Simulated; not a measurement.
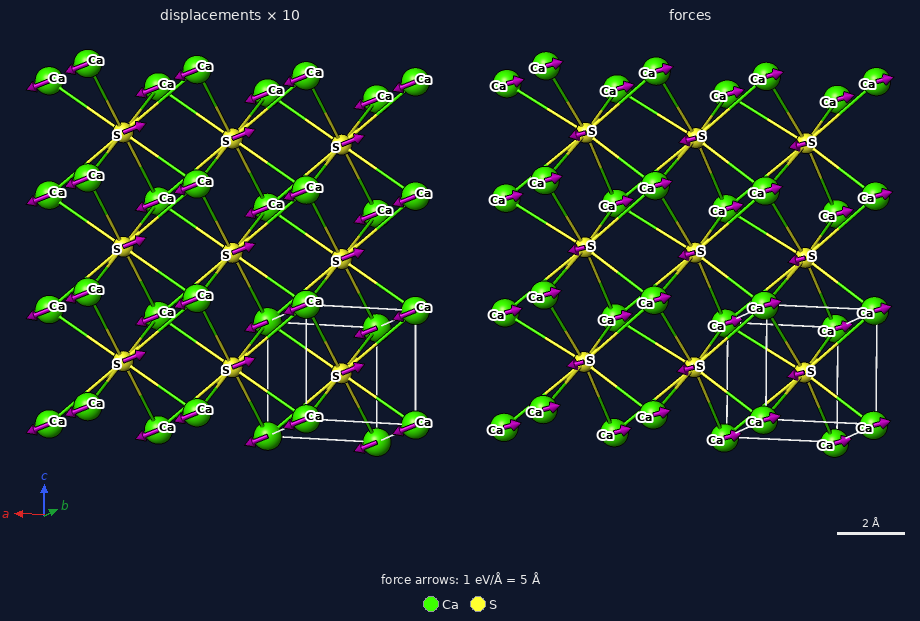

Left: crystalline CaS (built on the CsCl type), with purple arrows for the displacements applied to it (without the part that the change of the cell carries along). Right: the displaced structure with the computed forces. Besides, the cell is strained by +1.4 % roughly along [3 −2 −2], −0.1 % roughly along [2 3 1], −0.4 % along [1 −1 2] (volume +1.0 %). The picture is a ball-and-stick view of the cell of the calculation, repeated 3 × 1 × 3 with one cell outlined, seen from a free direction.

Method: DFT PBE, scalar-relativistic, plane waves, PAW. (plane-wave cutoff 420 eV; k-point mesh 10 × 10 × 10; occupations gaussian; smearing width 0.05 eV; no spin polarisation)

Where do the forces point?

Answer. Atoms are displaced by 0.08 Å relative to the cell: Ca 0.08 Å along [2 −2 −1], S 0.08 Å along [−2 2 1]. No relaxation follows. Some distances before and after: Ca–S 3.022 → 2.910 to 3.217 Å. The space group (tolerance 0.01 Å) goes from Pm-3m (No. 221) to P1 (No. 1). Energy change: +5.0 meV per atom. The pressure goes from −0.1 to −0.2 GPa. The principal stresses (compression positive) are 0.5 GPa along [1 −3 −2], −0.1 GPa along [0 2 −3], −1.0 GPa roughly along [3 1 0]. The largest forces, 0.12 eV/Å, act on Ca and S; on the S atom it points along [3 −3 −1]. The forces point straight back along the displacements (cosine −0.99).

Of two timed runs behind this (PBE single point; inputs of 2 atoms), the shorter took 0.97 s of wall time and the longer 12 s, on 2 threads of Arm Neoverse V1. Launch command: `dft run input.yaml --threads 2 --pin off --max-ram 2662MiB --backend cpu --events-out ev --progress --plain --runs-dir out`. The hosts were shared, so the times are rough. The program was a development build.
